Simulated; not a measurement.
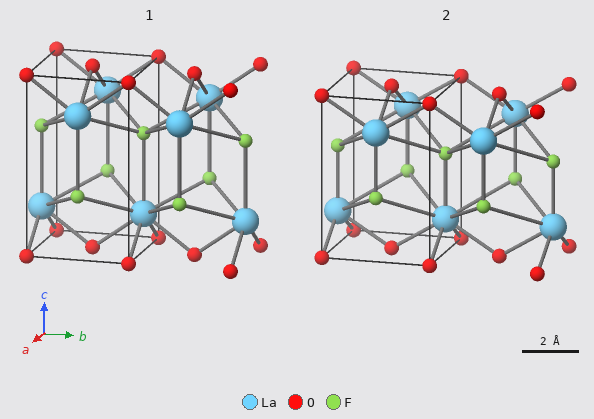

Two geometries of crystalline LaOF (built on the PbFCl type) (coarse preliminary run), drawn at one scale. One is the start of a relaxation, the other its converged end. Style: ball-and-stick. Shown: the cell of the calculation, repeated 1 × 2 × 1 with one cell outlined, slightly off an axis.

Theory: DFT PBE, scalar-relativistic, plane waves, PAW. Set-up: plane-wave cutoff 420 eV; k-point mesh 6 × 6 × 4; occupations gaussian; smearing width 0.05 eV; no spin polarisation; cell and atoms relaxed; force threshold 0.03 eV/Å; at most 60 steps.

Question: Which one is relaxed?

Answer: Structure 2 is the relaxed one. The largest moves relative to the cell, 0.25 Å, are those of F atoms. La and O stay in place. The volume changes by −0.1 %, with a = b 3.819 → 4.036 Å (+5.7 %), c 6.734 → 6.025 Å (−10.5 %). Near-neighbour distances that change, for instance: F–La 2.989 → 2.428 Å, F–La 2.871 → 3.067 Å, La–O 2.360 → 2.367 Å. Among the angles between lasting bonds that change: La–O–La 108.1° → 117.0°, La–O–La 110.2° → 105.8°, La–F–La 140.4° → 137.0°. The space group stays P4/nmm (No. 129). The energy falls by 92.6 meV per atom in 9 accepted moves (11 points after the start). Largest force component: 0.87 eV/Å at the start, 0.0061 eV/Å at the end. The pressure goes from −2.15 to 0.09 GPa. At 2 points the geometry stayed and the basis and grid were re-selected for the new cell (energy shift of 4.4 meV per atom at most each time). Cost: 28 s on 4 threads of Arm Neoverse V1, on a shared host, peak memory 0.47 GiB.
